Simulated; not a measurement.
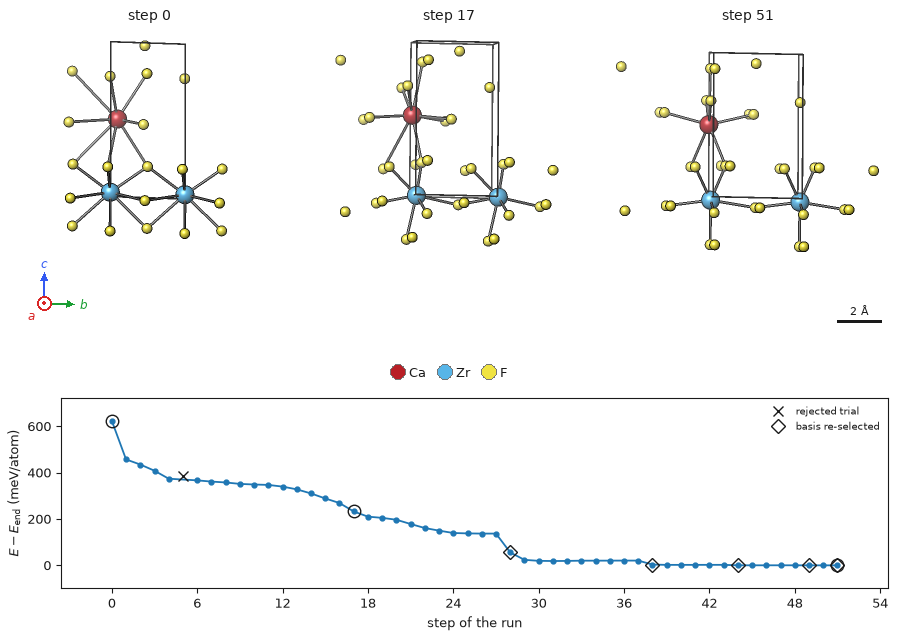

Frames of a relaxation of solid CaZrF$_{6}$ (built on the TiAlNi6-123 type type), marked on the history of the run. The picture is a ball-and-stick view of the cell of the calculation, seen along the a axis.

Case: shaken.

All numbers below come from DFT, PBEsol, plane waves, PAW.

Input
```yaml
crystal:
  lattice:
    - [3.3584183679, -0.007303892, -0.0028319584]
    - [-0.007303892, 3.4541174705, -0.0570801965]
    - [-0.005936031, -0.119645052, 7.1613156766]
  atoms:
    - { symbol: Ca, position: [0.0355024667, 0.0914266989, 0.5021828984] }
    - { symbol: Zr, position: [-0.0651266046, -0.0051965914, 0.0281337544] }
    - { symbol: F, position: [0.465760549, 0.4588549629, -0.0188986675] }
    - { symbol: F, position: [0.4627103983, 0.440263635, 0.4723366308] }
    - { symbol: F, position: [0.4537529384, -0.0388279857, 0.1912841397] }
    - { symbol: F, position: [0.5121892599, -0.0074638739, 0.777025427] }
    - { symbol: F, position: [-0.0292845569, 0.4948398493, 0.201405491] }
    - { symbol: F, position: [0.0074511367, 0.4866269849, 0.8019132839] }
kpoints:
  mp_grid: { grid: [6, 6, 4] }
hamiltonian:
  xc: pbesol
scf:
  occupations: { method: fermi_dirac, width: 0.05 }
relax:
  f_tol: 0.01
  cell: {}
  max_steps: 120
output:
  write_density: true
  write_potential: true
  elf: true
  volumetric_format: npy
```

Launched with:
```bash
dft run input.yaml --threads 4 --pin off --max-ram 4608MiB --backend cpu --events-out ev --progress --plain --runs-dir out
```

Q: Describe the path.

A: After 45 accepted moves (51 points after the start) the energy has fallen by 624 meV per atom. Largest force component: 6.6 eV/Å at the start, 0.00096 eV/Å at the end. Pressure: 12.32 GPa at the start and 0.00 GPa at the end. The line search rejected the trial step at point 5 of the run, counted from 0. The SCF was repeated 5 times at an unchanged geometry on a basis and grid sized afresh for the cell, which shifted the energy by 81.3 meV per atom at most. F8 moves most relative to the cell: 2.12 Å roughly along [1 −3 1]. Largest moves by element: F 2.12 Å, Zr 1.15 Å, Ca 0.65 Å. The drawn cell changes as follows: a 3.358 → 4.149 Å (+23.6 %), b 3.455 → 4.133 Å (+19.6 %), c 7.162 → 6.664 Å (−7.0 %), α 91.9° → 90.9°, β 90.1° → 90.3°, γ 90.2° → 84.5°; the volume changes by +37.0 %. Near-neighbour distances that change, for instance: Zr2–F3 2.424 → 4.756 Å, Ca1–F4 2.288 → 4.514 Å, Zr2–F8 2.363 → 4.406 Å, Zr2–F6 2.647 → 4.619 Å. New near contacts form, among them: Zr2–F8 (another periodic image) (3.93 → 2.17 Å). Near contacts open, among them: Ca1–F4 (2.29 → 4.51 Å), Ca1–F7 (2.61 → 3.95 Å), Zr2–F3 (2.42 → 4.76 Å), Zr2–F3 (2.59 → 4.39 Å). Among the angles between lasting bonds that change: F7–Zr2–F8 168.1° → 74.6°, F3–Zr2–F3 93.9° → 162.8°, Zr2–F3–Zr2 93.9° → 162.8°. The space group stays P1 (No. 1). Energy changes below include the shifts from bases selected anew. From step 0 to 17: F8 moves most (1.48 Å), volume +18.6 %, energy −391 meV per atom. From step 17 to 51: F4 moves most (1.48 Å), volume +15.5 %, energy −233 meV per atom.

The PBEsol relaxation behind this (8 atoms in its input) needed 6.8 min (wall time) on 4 threads of Arm Neoverse V2, with a peak memory of 0.58 GiB. The host was shared, and the program was a development build.
